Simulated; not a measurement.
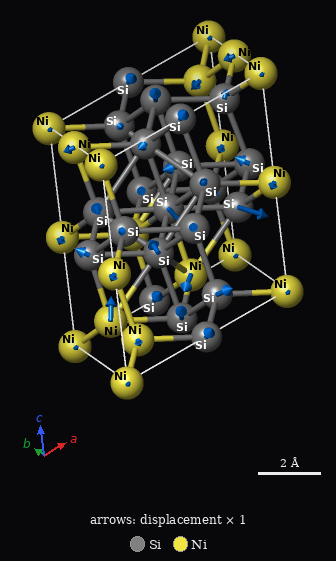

This is a relaxation of solid Si2Ni (a generated structure, set up in P1) (coarse preliminary run). The starting structure is drawn; blue arrows show the displacements (the part carried along by the change of the cell is left out), at their true length.

A ball-and-stick model of the cell of the calculation, reduced to other axes (origin shifted), seen slightly off an axis. Lengths and directions refer to the drawn axes.

Case: Ni and Si exchanged on 5 pairs of sites drawn at random in a supercell of the crystal.

Theory: DFT PBEsol, scalar-relativistic, plane waves, PAW.

Input file:
```yaml
crystal:
  lattice:
    - [5.3913419749, 0.0, 5.3913419749]
    - [5.3913419749, 5.3913419749, 0.0]
    - [0.0, 5.3913419749, 5.3913419749]
  atoms:
    - { symbol: Si, position: [0.1276012186, 0.1264434604, 0.122278697] }
    - { symbol: Ni, position: [0.121714149, 0.6284635305, 0.1249445889] }
    - { symbol: Ni, position: [0.6281941962, 0.1237544561, 0.1270314354] }
    - { symbol: Ni, position: [0.6242685325, 0.6239672273, 0.1298929223] }
    - { symbol: Si, position: [0.1277296185, 0.1283613621, 0.6229626003] }
    - { symbol: Si, position: [0.1238135954, 0.6202881377, 0.6274473706] }
    - { symbol: Si, position: [0.6244446053, 0.1232540579, 0.6273800227] }
    - { symbol: Si, position: [0.6265609266, 0.6242417011, 0.6235248864] }
    - { symbol: Si, position: [0.3708533832, 0.3779366144, 0.376997594] }
    - { symbol: Si, position: [0.3720804654, 0.8747961468, 0.3757927204] }
    - { symbol: Ni, position: [0.8777079655, 0.3677648466, 0.3757825084] }
    - { symbol: Si, position: [0.8770558628, 0.8721534093, 0.3775670017] }
    - { symbol: Si, position: [0.3733847637, 0.3735554746, 0.8754205479] }
    - { symbol: Si, position: [0.3754053679, 0.8775876805, 0.8751030946] }
    - { symbol: Ni, position: [0.8725977195, 0.3791013454, 0.8697671943] }
    - { symbol: Si, position: [0.8727612722, 0.8752225677, 0.87579599] }
    - { symbol: Si, position: [0.495417226, 0.497356082, 0.5066541864] }
    - { symbol: Si, position: [0.4941794684, 0.9995243993, 0.5005631241] }
    - { symbol: Ni, position: [0.0003372662, 0.4990917476, 0.4995656464] }
    - { symbol: Si, position: [0.9985441843, 0.0027726869, 0.4994260299] }
    - { symbol: Ni, position: [0.5057084399, 0.5009832855, 0.9972318949] }
    - { symbol: Si, position: [0.5025061177, 0.9915447106, 0.0016153217] }
    - { symbol: Si, position: [0.0010396549, 0.500079329, 0.0028333833] }
    - { symbol: Ni, position: [0.9985207876, 0.002848381, 0.0006055644] }
  symmetry: { detect: false }
basis:
  ecutwfc: 420
kpoints:
  mp_grid: { grid: [2, 2, 2], shift: [0.5, 0.5, 0.5] }
hamiltonian:
  xc: pbesol
scf:
  occupations: { method: gaussian, width: 0.1 }
  lower_state_search: "off"
output:
  forces: true
  stress: true
  eigenvalues: true
relax:
  adjacent_minimum: "off"
  f_tol: 0.04
  max_steps: 50
  cell: { stress_tol: 0.3 }
```

Launched with:
```bash
dft run input.yaml --threads 4 --pin off --max-ram 9216MiB --backend cpu --events-out ev --progress --plain --runs-dir out
```

Describe the change and its energy.

Answer. The largest move relative to the cell is that of Si17, 1.31 Å roughly along [2 1 −3]. By element the largest moves are Si 1.31 Å, Ni 1.04 Å. The volume changes by +5.7 %, with a 7.625 → 7.730 Å (+1.4 %), b 7.625 → 7.924 Å (+3.9 %), c 7.625 → 8.249 Å (+8.2 %), α 60.0° → 59.0°, β 60.0° → 56.5°, γ 60.0° → 55.3°. Near-neighbour distances that change, for instance: Si9–Si22 4.526 → 2.701 Å, Si1–Si17 4.511 → 3.071 Å, Si17–Ni21 3.832 → 2.405 Å, Si13–Si17 2.296 → 3.688 Å. Near contacts open, among them: Ni3–Ni21 (2.35 → 3.33 Å). Among the angles between lasting bonds that change: Si7–Si17–Si10 178.5° → 100.3°, Ni3–Si22–Si14 177.9° → 124.9°, Si9–Ni3–Si22 124.7° → 72.0°. The space group stays P1 (No. 1). After 24 accepted moves (28 points after the start) the energy has fallen by 271 meV per atom. The largest force component goes from 2.3 to 0.018 eV/Å. The pressure goes from 8.76 to −0.03 GPa. The line search rejected the trial steps at points 15, 22 of the run, counted from 0. The SCF was repeated twice at an unchanged geometry on a basis and grid sized afresh for the cell, which shifted the energy by 0.9 meV per atom at most.

Limits of the set-up: an element that often carries a moment was run without spin polarisation.

The PBEsol cell relaxation behind this (24 atoms in its input) took 5 min (wall time) on 4 threads of Intel Xeon Platinum 8259CL (Skylake/Cascade Lake), with a peak memory of 1.2 GiB. The host was shared, so the time is rough. The program was a development build.
